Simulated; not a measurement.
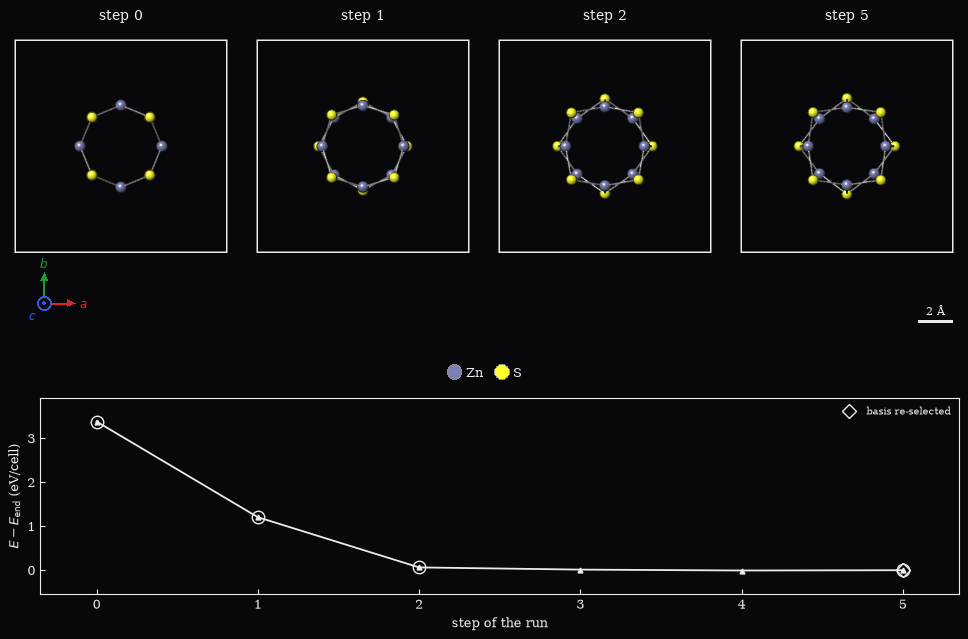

Frames of a relaxation of a wire of composition ZnS, marked on the history of the run. Style: ball-and-stick. Shown: the cell of the calculation, with the vacuum cut short, along the c axis.

Case: (4,0) tube.

Method: DFT PBE, scalar-relativistic, plane waves, PAW.

The input:
```yaml
crystal:
  lattice:
    - [13.4, 0.0, 0.0]
    - [0.0, 13.7, 0.0]
    - [0.0, 0.0, 6.7308988119]
  atoms:
    - { symbol: Zn, position: [0.6846238312, 0.5, 0.6666666667] }
    - { symbol: Zn, position: [0.5, 0.6805809736, 0.6666666667] }
    - { symbol: Zn, position: [0.630548763, 0.627690031, 0.1666666667] }
    - { symbol: Zn, position: [0.3153761688, 0.5, 0.6666666667] }
    - { symbol: Zn, position: [0.369451237, 0.627690031, 0.1666666667] }
    - { symbol: Zn, position: [0.5, 0.3194190264, 0.6666666667] }
    - { symbol: Zn, position: [0.369451237, 0.372309969, 0.1666666667] }
    - { symbol: Zn, position: [0.630548763, 0.372309969, 0.1666666667] }
    - { symbol: S, position: [0.630548763, 0.627690031, 0.8333333333] }
    - { symbol: S, position: [0.6846238312, 0.5, 0.3333333333] }
    - { symbol: S, position: [0.369451237, 0.627690031, 0.8333333333] }
    - { symbol: S, position: [0.5, 0.6805809736, 0.3333333333] }
    - { symbol: S, position: [0.369451237, 0.372309969, 0.8333333333] }
    - { symbol: S, position: [0.3153761688, 0.5, 0.3333333333] }
    - { symbol: S, position: [0.630548763, 0.372309969, 0.8333333333] }
    - { symbol: S, position: [0.5, 0.3194190264, 0.3333333333] }
basis:
  ecutwfc: 420
kpoints:
  mp_grid: { grid: [1, 1, 7] }
hamiltonian:
  xc: pbe
scf:
  occupations: { method: gaussian, width: 0.05 }
output:
  forces: true
  stress: true
  eigenvalues: true
  populations: true
  write_density: true
  write_potential: true
  elf: true
  volumetric_format: npy
relax:
  adjacent_minimum: "off"
  f_tol: 0.02
  max_steps: 45
  cell: { fix: [a, b, alpha, beta, gamma], stress_tol: 0.03 }
```

Launched with:
```bash
dft run input.yaml --threads 4 --pin off --max-ram 11264MiB --backend cpu --events-out ev --progress --plain --runs-dir out
```

Question: What happens along the run?

Answer: The largest moves relative to the structure's centre, 0.42 Å, are those of 8 atoms (S9, S10, S11, S12 and others). By element the largest moves are S 0.42 Å, Zn 0.14 Å. Along the periodic axis the drawn cell goes c 6.731 → 6.347 Å (−5.7 %). Among the contacts that change: Zn1–S15 2.201 → 2.278 Å, Zn1–S10 2.244 → 2.282 Å. Bond angles that change, for instance: S10–Zn8–S16 105.3° → 127.7°, Zn1–S10–Zn3 120.6° → 106.1°, Zn3–S10–Zn8 105.3° → 93.2°. The energy falls by 3.382 eV per cell of the calculation in 4 accepted moves (5 points after the start). Largest force component: 1.7 eV/Å at the start, 0.011 eV/Å at the end. The SCF was repeated once at an unchanged geometry on a basis and grid sized afresh for the cell, which shifted the energy by 6.6 meV per cell of the calculation at most. Energy changes below include the shifts from bases selected anew. From step 0 to 1: S atoms move most (0.20 Å), energy −2.175 eV per cell of the calculation. From step 1 to 2: S atoms move most (0.19 Å), energy −1.143 eV per cell of the calculation. From step 2 to 5: Zn atoms move most (0.04 Å), energy −63.7 meV per cell of the calculation.

| step | E − E(0), meV/atom | largest force component, eV/Å | note |
| --- | --- | --- | --- |
| 0 | 0.00 | 1.7012 |  |
| 1 | -135.96 | 0.9499 |  |
| 2 | -207.38 | 0.3167 |  |
| 3 | -210.51 | 0.1230 |  |
| 4 | -211.77 | 0.0107 |  |
| 5 | -211.36 | 0.0108 | same geometry, new basis |

A run of the PBE cell relaxation behind this (16 atoms in its input) took 44 s of wall time on 4 threads of AMD EPYC 9R45 (Zen 5), with a peak memory of 2.2 GiB. The host was shared, and the program was a development build.
